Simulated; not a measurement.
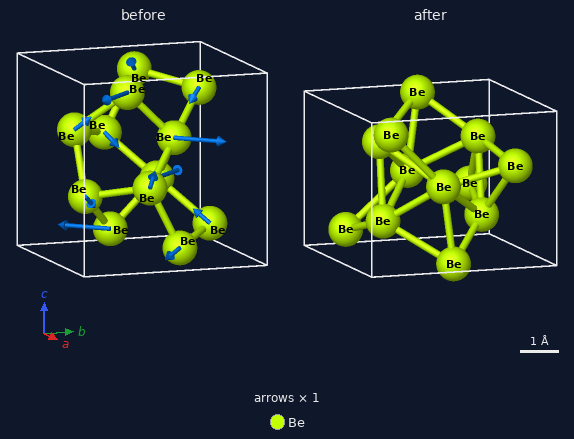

The structure of solid Be (a generated structure, set up in P4_322) (coarse preliminary run) before (left) and after (right) a relaxation, at one scale. The blue arrows give the displacements (the part carried along by the change of the cell is left out), at their true length.

The picture is a ball-and-stick view of the cell of the calculation, seen slightly off an axis.

The calculation used DFT PBE, scalar-relativistic, plane waves, PAW.

Input
```yaml
crystal:
  lattice:
    - [5.25248507, 0.0, 0.0]
    - [0.0, 5.25248507, 0.0]
    - [0.0, 0.0, 5.26324989]
  atoms:
    - { symbol: Be, position: [0.62780651, 0.62780651, 0.625] }
    - { symbol: Be, position: [0.37219349, 0.37219349, 0.125] }
    - { symbol: Be, position: [0.37219349, 0.62780651, 0.375] }
    - { symbol: Be, position: [0.62780651, 0.37219349, 0.875] }
    - { symbol: Be, position: [0.15948938, 0.58168819, 0.91035061] }
    - { symbol: Be, position: [0.84051062, 0.41831181, 0.41035061] }
    - { symbol: Be, position: [0.41831181, 0.15948938, 0.66035061] }
    - { symbol: Be, position: [0.58168819, 0.84051062, 0.16035061] }
    - { symbol: Be, position: [0.84051062, 0.58168819, 0.08964939] }
    - { symbol: Be, position: [0.15948938, 0.41831181, 0.58964939] }
    - { symbol: Be, position: [0.58168819, 0.15948938, 0.33964939] }
    - { symbol: Be, position: [0.41831181, 0.84051062, 0.83964939] }
basis:
  ecutwfc: 420
kpoints:
  mp_grid: { grid: [4, 4, 4] }
hamiltonian:
  xc: pbe
scf:
  occupations: { method: gaussian, width: 0.1 }
  lower_state_search: "off"
output:
  forces: true
  stress: true
  eigenvalues: true
relax:
  adjacent_minimum: "off"
  f_tol: 0.04
  max_steps: 70
  cell: { stress_tol: 0.4 }
```

Launched with:
```bash
dft run input.yaml --threads 1 --pin off --max-ram 2560MiB --backend cpu --events-out ev --progress --plain --runs-dir out
```

**Describe what moved and what it gained.**

Over 17 accepted moves (20 points after the start) the energy falls by 963 meV per atom. The largest force component goes from 1.7 to 0.0014 eV/Å. Pressure: 12.63 GPa at the start and 0.03 GPa at the end. The line search rejected the trial steps at points 15, 18 of the run, counted from 0. The SCF was repeated once at an unchanged geometry on a basis and grid sized afresh for the cell, which shifted the energy by 0.1 meV per atom at most. The largest moves relative to the cell, 1.56 Å, are those of Be1, Be2, Be3 and Be4. Be1 goes along [1 1 0]. Cell: a = b 5.252 → 5.308 Å (+1.1 %), c 5.263 → 4.222 Å (−19.8 %). Volume −18.1 %. Among the contacts that change: Be1–Be3 4.125 → 2.037 Å, Be1–Be3 (another image) 1.880 → 3.719 Å, Be5–Be10 3.677 → 2.115 Å, Be10–Be11 2.915 → 2.273 Å. New near contacts form: Be1–Be3 (another periodic image) (4.13 → 2.04 Å), Be1–Be4 (another periodic image) (4.13 → 2.04 Å), Be2–Be3 (another periodic image) (4.13 → 2.04 Å), Be2–Be4 (another periodic image) (4.13 → 2.04 Å). Near contacts open: Be1–Be3 (1.88 → 3.72 Å), Be1–Be4 (1.88 → 3.72 Å), Be2–Be3 (1.88 → 3.72 Å), Be2–Be4 (1.88 → 3.72 Å). Among the angles between lasting bonds that change: Be6–Be1–Be12 179.3° → 73.9°, Be1–Be12–Be5 96.0° → 144.9°, Be5–Be12–Be8 98.4° → 64.8°. The space group stays P4_322 (No. 95). Cost: 2.2 min on 1 thread of Intel(R) Xeon(R) Platinum 8375C CPU @ 2.90GHz (Ice Lake), on a shared host, peak memory 0.38 GiB.
